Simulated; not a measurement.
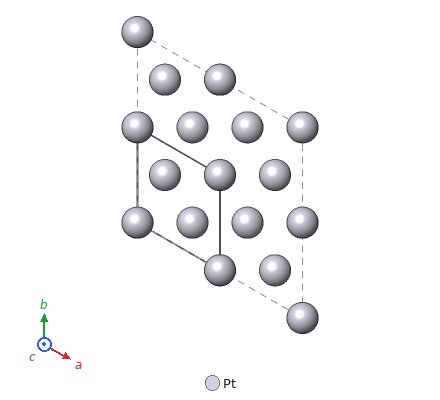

Pt (P6/mmm, No. 191): the end point of a relaxation with the program, DFT, r2SCAN, plane waves (500 eV) with PAW, scalar-relativistic; the starting structure was generated, so it need not be a known form of this composition.

```
CELL_PARAMETERS angstrom
4.50078 0.00000 0.00000
-2.25039 3.89779 0.00000
0.00000 0.00000 2.68178
ATOMIC_POSITIONS crystal
Pt 0.00000 0.00000 0.00000
Pt 0.33333 0.66667 0.50000
Pt 0.66667 0.33333 0.50000
```

What will a Z-contrast image along [001] show? The image is simulated as a sum over atoms of Z^1.7, blurred by a 1.30 Å probe (no channelling). Shot noise was added.

The columns repeat on a hexagonal net with a repeat of 2.60 Å (plane group p6mm). All columns are alike (Pt). The shortest distance between visible columns is 2.60 Å in projection. Along the beam the structure repeats every 2.68 Å (by the cell; the image doesn't show it).

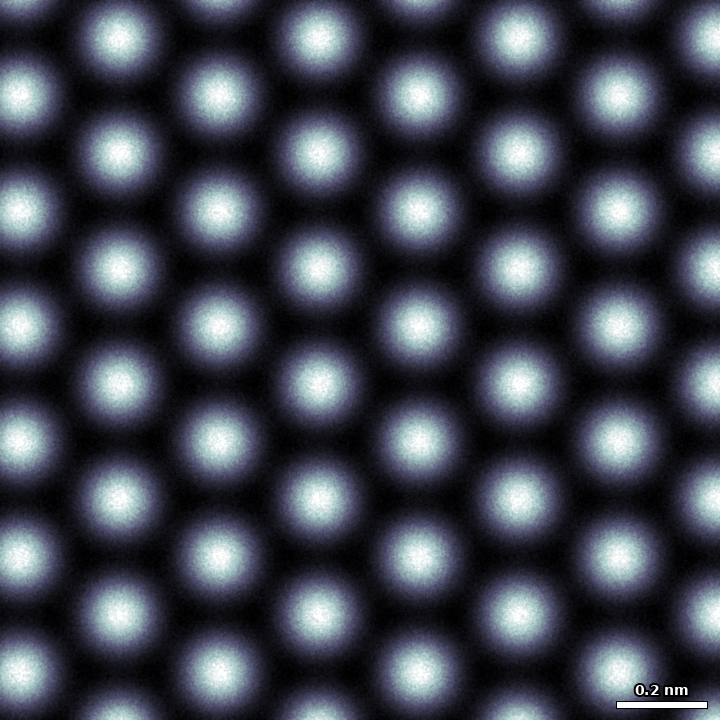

The simulated image.

Time and hardware: the r2SCAN relaxation behind this (3 atoms in its input) took 92 s of wall time on one thread of Intel Xeon Platinum 8259CL (Skylake/Cascade Lake). The host was shared, so the time is rough. The program was a development build.
